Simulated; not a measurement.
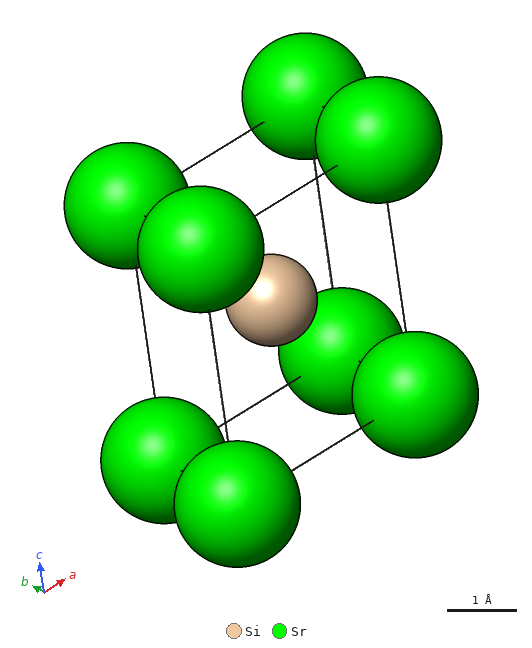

A spheres-only rendering, viewed slightly off an axis. The wireframe shows the simulation cell.

```yaml
crystal:
  lattice:
    - [0.00000, 2.82144, 2.82144]
    - [2.82144, 0.00000, 2.82144]
    - [2.82144, 2.82144, 0.00000]
  atoms:
    - { symbol: Si, position: [0.50000, 0.50000, 0.50000] }
    - { symbol: Sr, position: [0.00000, 0.00000, 0.00000] }
```

Electronic-structure method: unnamed code, DFT, PAW plane waves, PBE. Parameters: plane waves up to 420 eV, 10×10×10 k-mesh, Fermi-Dirac smearing of 0.074 eV, no spin polarisation. The pressure of the cell is 25 GPa.

Question: Give the Bader charge of each element.

Answer: Sr +1.03 e; Si -1.03 e.

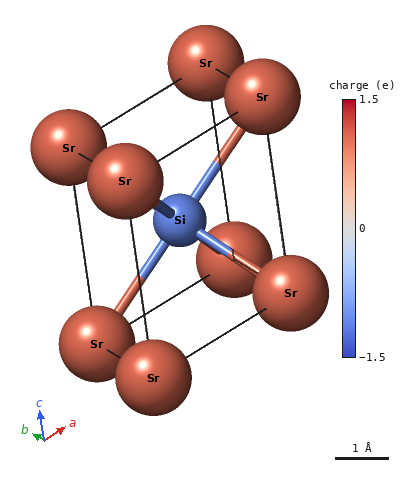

The atoms coloured by those charges.

The geometry is that of a generated cell, made by putting these elements into a known structure type (the compound may or may not exist in this form), without relaxation. The program was used for an electronic-structure calculation on it.

At this level of theory the cell isn't at rest (compressed, at 25 GPa), so its distances can differ from those at equilibrium, the more so the softer the solid.

Time and hardware: the run behind this (2 atoms in its input) took 8 s of wall time on one thread (processor not recorded). The program was a development build.
